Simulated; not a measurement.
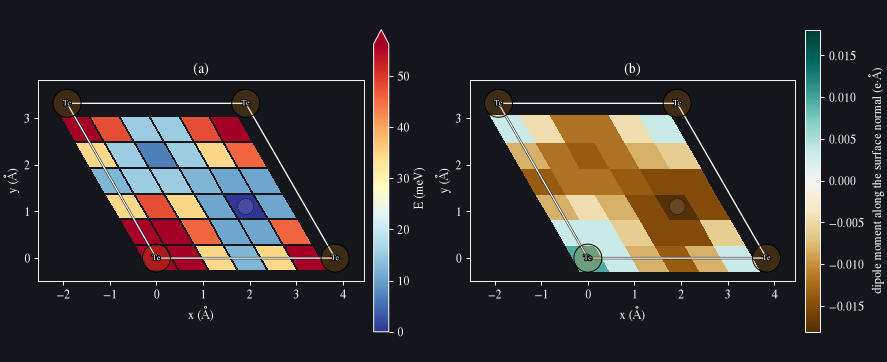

CO on a two-dimensional sheet of Te₂Pt of the 1H type (12 atoms of substrate and one adsorbate in a 2 × 2 cell). 
- CO (O end down) is moved over the surface cell at a fixed height above a rigid substrate; the origin of the map has the adsorbate above Te5; the height is held at 3.10 Å.
- Places are given modulo a cell vector. The map is drawn in real space over the plane of the surface.
- Grid: 6 × 6 points; 10 points were computed and 26 follow by symmetry.
- Places are given in fractions of the 1 × 1 surface cell.
- All energies are given in meV relative to the lowest grid point.
- At a fixed height the lowest place need not be the adsorption site.
- All numbers below come from DFT PBE+D3(BJ), scalar-relativistic, plane waves, PAW. Settings: cutoff 420 eV, k-mesh 6×6×1, gaussian smearing 0.1 eV, no spin polarisation.

Panel (a) is the energy; panel (b) is the computed dipole moment along the surface normal, in e·Å.

Drawn: one coloured cell a grid point, labelled circles for the atoms of the top layer and small ones for the second layer, the outline of one cell of the plane, one colour for all values above the top of the scale.

How does the dipole moment along the surface normal vary over the map, and what is it at the lowest grid point?

Answer. It runs from −0.02 e·Å at a threefold hollow over a second-layer Pt atom, (4/6, 2/6) of the cell vectors to 0.01 e·Å at the top site over a surface Te atom, (0/6, 0/6) of the cell vectors. At the lowest grid point, a threefold hollow over a second-layer Pt atom, (4/6, 2/6) of the cell vectors, it is −0.02 e·Å.

```csv
"second ↓, first →",0/6,1/6,2/6,3/6,4/6,5/6
5/6,0.00,0.00,−0.01,−0.01,0.00,0.00
4/6,−0.01,−0.01,−0.01,−0.01,−0.01,−0.01
3/6,−0.01,−0.01,−0.01,−0.01,−0.01,−0.01
2/6,−0.01,0.00,−0.01,−0.01,−0.02,−0.01
1/6,0.00,0.00,−0.01,−0.01,−0.01,−0.01
0/6,0.01,0.00,−0.01,−0.01,−0.01,0.00
```

PAW datasets: the set soft_1.

Timing: a run of the calculation behind this (14 atoms in its input) took 20 min on 2 threads of Arm Neoverse V1. The command was `dft run input.yaml --threads 2 --pin off --max-ram 6144MiB --backend cpu --events-out ev --progress --plain --runs-dir out`. The host was shared, and the program was a development build.
